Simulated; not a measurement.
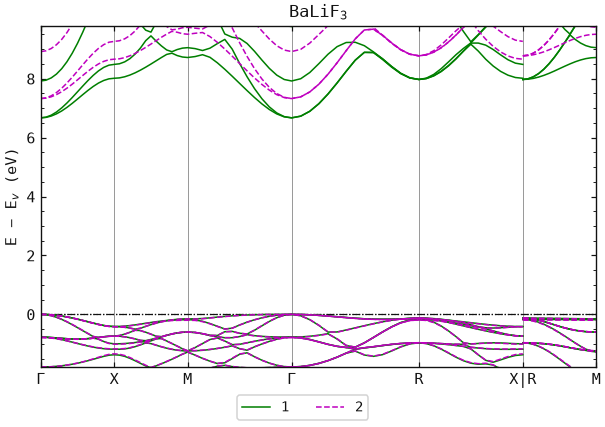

Band structures of BaLiF3, space group Pm-3m (No. 221), 5 atoms in the cell, by two methods on the same cell. Each is counted from its own valence-band top.

Question: Which curve is which? The methods: PBE, r2SCAN.

Answer: 1 is PBE; 2 is r2SCAN. PBE gives a gap of 6.67 eV along the path and r2SCAN gives a gap of 7.32 eV along the path.

Settings. PBE: DFT PBE, scalar-relativistic, plane waves, PAW, no spin polarisation, 6×6×6 k mesh, 420 eV cutoff. r2SCAN: DFT r2SCAN, scalar-relativistic, plane waves, PAW, no spin polarisation, 6×6×6 k mesh, 500 eV cutoff, Gaussian smearing of 0.02 eV.

The structure is an invented one, so it need not be a known or stable phase.

Wall times with 5 atoms in the input: PBE single point, 21 s; r2SCAN single point, 29 s. They ran on one thread of Arm Neoverse V2. Each time covers all that its run computed. The hosts were shared, so the times are rough. The program was a development build.
